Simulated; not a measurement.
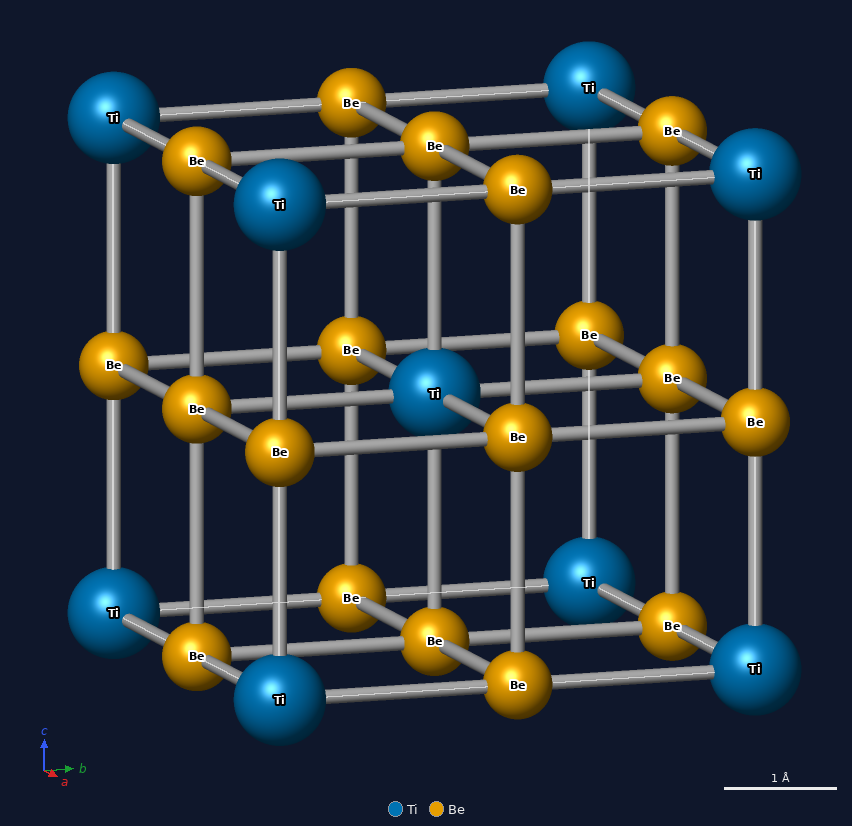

This ball-and-stick model is shown slightly off an axis. The frame is the conventional unit cell; atoms at its boundary are shown with their periodic copies. Cell: a = 4.53 Å, b = 4.53 Å, c = 4.53 Å, α = 90.00°, β = 90.00°, γ = 90.00°.

Starting structure: a random cell made by a generator, so it need not be a real form of the compound. Earlier steps of the study may have refined or changed the cell and positions. The program was used for an electronic-structure calculation on it.

**What is this?**

The material is TiBe₃. It is body-centred cubic, space group Im-3m (No. 229). Atoms per cell: 8 (2 Ti, 6 Be). The neighbours of Ti are six Be in an octahedral arrangement at about 2.3 Å. Each Be atom has four Be and two Ti in an octahedral arrangement (about 2.3 Å to Be, 2.3 Å to Ti) around it. The bonds build a three-dimensional framework.

Electronic-structure method: DFT PBE, scalar-relativistic, plane waves, PAW. Parameters: wavefunction cutoff 420 eV, k-points about 0.14 Å⁻¹ apart, Gaussian smearing of 0.1 eV, no spin polarisation.

**Is it conducting or gapped at this level?**

A metal: bands cross the Fermi level.

**State the Bader charges by element.**

Ti -0.20 e; Be +0.07 e.

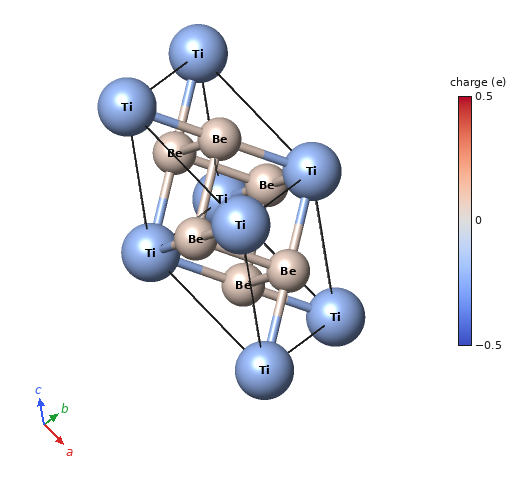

The atoms coloured by those charges. The run's cell of 4 atoms is drawn, so axes and origin can differ from the first picture.

**Can this geometry be taken as optimised?**

Yes. All forces vanish to within 0.01 eV/Å. The pressure is 0.0 GPa, close to zero.

Time and hardware: the PBE single point behind this (4 atoms in its input) took 78 s on one thread of Arm Neoverse V1, with a peak memory of 0.36 GiB. Command: `dft run input.yaml --threads 1 --pin off --max-ram 2048MiB --backend cpu --events-out ev --progress --plain --runs-dir out`. The host was shared, and the program was a development build.
